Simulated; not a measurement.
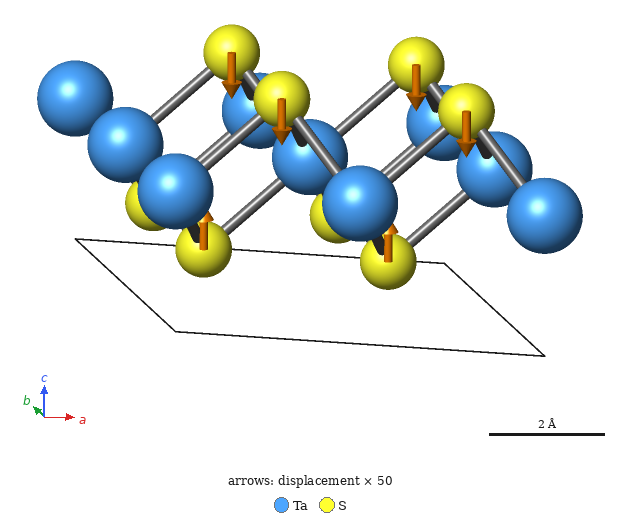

This is a relaxation of a free-standing layer of TaS2 (a generated structure, set up in P-3m1) (coarse preliminary run). The starting structure is drawn; orange arrows show the displacements (the part carried along by the change of the cell is left out), magnified 50 times.

The picture is a ball-and-stick view of the 2 × 2 repeat of the cell, outlined in the plane, without the vacuum, seen slightly off an axis.

Theory: DFT PBE, scalar-relativistic, plane waves, PAW.

Input
```yaml
crystal:
  lattice:
    - [3.319998, 0.0, 0.0]
    - [-1.659999, 2.875203, 0.0]
    - [0.0, 0.0, 18.0]
  atoms:
    - { symbol: Ta, position: [0.0, 0.0, 0.5] }
    - { symbol: S, position: [0.33333333, 0.66666667, 0.41532403] }
    - { symbol: S, position: [0.66666667, 0.33333333, 0.58467597] }
  periodic: [true, true, false]
basis:
  ecutwfc: 420
kpoints:
  mp_grid: { grid: [6, 6, 1] }
hamiltonian:
  xc: pbe
scf:
  occupations: { method: gaussian, width: 0.1 }
  lower_state_search: "off"
output:
  forces: true
  stress: true
  eigenvalues: true
relax:
  adjacent_minimum: "off"
  f_tol: 0.04
  max_steps: 70
  cell: { stress_2d_tol: 0.16 }
```

Launched with:
```bash
dft run input.yaml --threads 1 --pin off --max-ram 2048MiB --backend cpu --events-out ev --progress --plain --runs-dir out
```

> Which element moves most?

Sulfur: up to 0.017 Å, against 0.000 Å for tantalum.

> What happened in the run?

Over 2 accepted moves (3 points after the start) the energy falls by 53.2 meV per cell of the calculation. Largest force component: 0.47 eV/Å at the start, 0.035 eV/Å at the end. The SCF was repeated once at an unchanged geometry on a basis and grid sized afresh for the cell, which shifted the energy by 0.6 meV per cell of the calculation at most. The largest moves, 0.017 Å, are those of S2 and S3. S3 goes along the normal (−c). Ta stays in place. In the plane the drawn cell goes a 6.640 → 6.816 Å (+2.7 %), b 6.640 → 6.816 Å (+2.7 %). Near-neighbour distances that change, for instance: Ta1–Ta1 3.320 → 3.408 Å, Ta1–S2 2.449 → 2.479 Å. The program noted that it reset the height of the cell.

Limits of the set-up: the cell has an odd number of electrons but was run without spin polarisation; an odd number of electrons was run without spin polarisation, which fails if the electron would localise.

Cost: the PBE cell relaxation behind this (3 atoms in its input) took 10 s (wall time) on one thread of Arm Neoverse V2, with a peak memory of 0.44 GiB. The host was shared, so the time is rough. The program was a development build.
